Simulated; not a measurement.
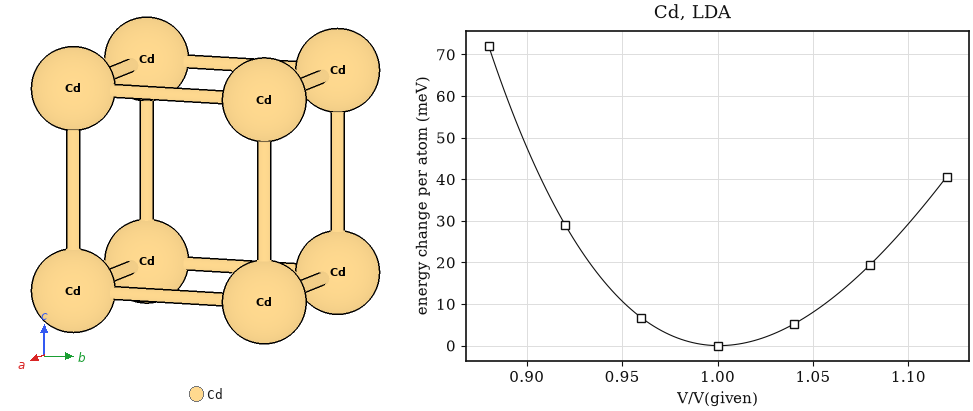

The picture above shows the energy change per atom against V/V(given) for Cd, space group Pm-3m (No. 221). The conventional cell is drawn beside the plot.

Cell as given: a = 2.852 Å, b = 2.852 Å, c = 2.852 Å, α = 90.00°, β = 90.00°, γ = 90.00°; 1 atom.

Method: plane-wave DFT, scalar-relativistic PAW made under PBE with cores redone for the functional, no dispersion; the given relaxed cell is scaled uniformly, energy at zero smearing counts from the unscaled cell, pressure at the given Fermi-Dirac smearing is positive in compression. Level: LDA, no spin polarisation.

- wave cutoff: 420 eV
- smearing width: 0.1 eV
- k mesh: 12×12×12

V(given) is 23.21 Å³/atom.

The numbers behind the figure:

```tsv
V/V(given)	energy change per atom (meV)
0.88	72.07
0.92	29.11
0.96	6.72
1.00	0.00
1.04	5.20
1.08	19.46
1.12	40.59
```

Time and hardware: 7 timed runs behind this took 0.85 to 1.4 s of wall time each (median 0.96 s), on 2 threads of Intel Xeon Platinum 8375C (Ice Lake). The hosts were shared, and the program was a development build.
